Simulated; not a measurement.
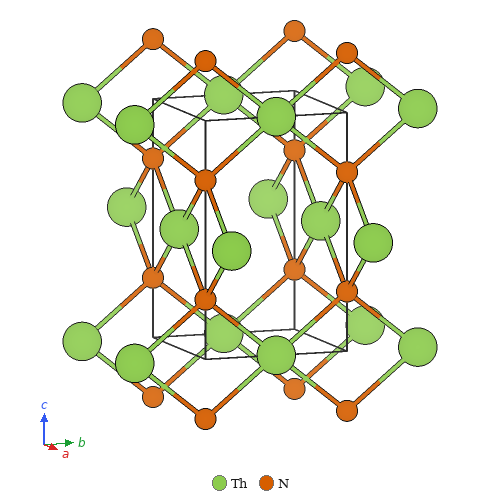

System ThN (space group P4_2/mmc, No. 131); source of the atomic positions: coordinates from a relaxation at fixed volume with DFT LDA, scalar-relativistic, plane waves, PAW; the starting structure was generated, so it need not be a known form of this composition.

Bonds are taken as N–Th below 2.7 Å. Atoms with one bond or none are removed and atoms with two bonds are replaced by edges, until no such atom is left.

Question: What kind of net remains, and which atoms are its nodes?

Answer: A binodal (4,4)-connected, three-periodic net: N is a 4-connected node; Th is a 4-connected node, in the ratio 1:1.

Question: Name the underlying net.

Answer: It is the pts net, known from cooperite, PtS.

Question: Is the net interpenetrated?

Answer: It is a single net, without interpenetration.

Question: Give the point symbol of each node (shortest cycle at each angle).

Answer: N: 4²·8⁴; Th: 4²·8⁴.

Question: Give the first eight terms of the coordination sequence (nodes one, two, three … edges away).

Answer: N: 4, 10, 24, 42, 64, 90, 124, 162; Th: 4, 10, 24, 42, 64, 92, 124, 162.

The simplified net, drawn on the atoms' positions. Nodes are coloured by element. Edges to nodes outside the piece are drawn as stubs.

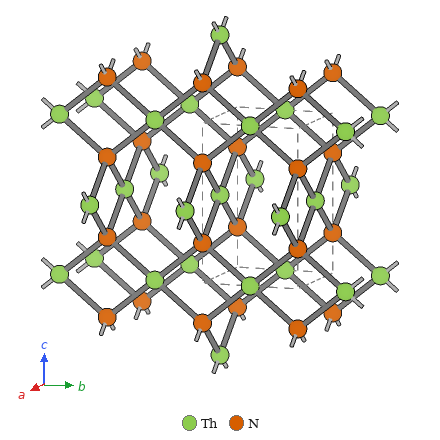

The LDA fixed-volume relaxation behind this (4 atoms in its input) took 15 s (wall time) on 4 threads of Arm Neoverse N1, with a peak memory of 0.45 GiB. The command was `dft run input.yaml --threads 4 --pin off --max-ram 4096MiB --backend cpu --events-out ev --progress --plain --runs-dir out`. The host was shared with other jobs. The program was a development build.
